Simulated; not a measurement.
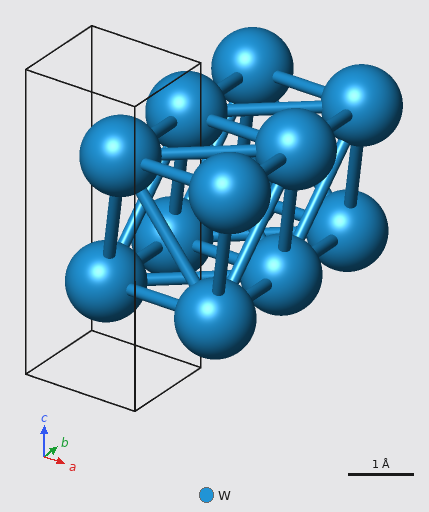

Starting structure of solid W (built on the hcp_194 type) (coarse preliminary run). Style: ball-and-stick. Shown: the cell of the calculation, repeated 2 × 3 × 1 with one cell outlined, slightly off an axis.

Case: hcp type (P6_3/mmc, No. 194).

These are results of an electronic-structure code, DFT PBEsol, scalar-relativistic, plane waves, PAW, not measurements.

The input:
```yaml
crystal:
  lattice:
    - [2.7519163835, 0.0, 0.0]
    - [-1.3759581918, 2.3832294972, 0.0]
    - [0.0, 0.0, 4.9168520391]
  atoms:
    - { symbol: W, position: [0.3333333333, 0.6666666667, 0.25] }
    - { symbol: W, position: [0.6666666667, 0.3333333333, 0.75] }
basis:
  ecutwfc: 420
kpoints:
  mp_grid: { grid: [9, 9, 4] }
hamiltonian:
  xc: pbesol
scf:
  occupations: { method: gaussian, width: 0.1 }
  lower_state_search: "off"
output:
  forces: true
  stress: true
  eigenvalues: true
relax:
  adjacent_minimum: "off"
  f_tol: 0.04
  max_steps: 70
  cell: { stress_tol: 0.4 }
```

What does the optimiser find from here?

Answer. The atoms keep their places relative to the cell (all moves are under 0.005 Å). Cell: a = b 2.752 → 2.755 Å (+0.1 %), c 4.917 → 4.891 Å (−0.5 %). Volume −0.3 %. Near-neighbour distances that change, for instance: W1–W2 2.927 → 2.917 Å. The space group stays P6_3/mmc (No. 194). Over 1 accepted move (3 points after the start) the energy falls by 1.4 meV per cell of the calculation. All forces vanish by symmetry, so only the cell relaxes. Pressure: −0.59 GPa at the start and 0.04 GPa at the end. The line search rejected the trial step at point 1 of the run, counted from 0. The SCF was repeated once at an unchanged geometry on a basis and grid sized afresh for the cell, which shifted the energy by less than 0.05 meV per cell of the calculation at most.

Step by step:

```tsv
step	E − E(0), meV/atom	pressure, GPa	volume, Å³/atom	note
0	0.00	-0.59	16.123	
1	3.10	2.76	15.898	rejected
2	-0.71	0.04	16.073	
3	-0.70	0.04	16.073	same geometry, new basis
```

Final geometry:

```
W
1.0
     2.75493    0.00000    0.00000
    -1.37747    2.38584    0.00000
     0.00000    0.00000    4.89064
W
2
Direct
  0.33333 0.66667 0.25000
  0.66667 0.33333 0.75000
```

The PBEsol cell relaxation behind this (2 atoms in its input) took 4.6 s of wall time on one thread (processor not recorded). The program was a development build.
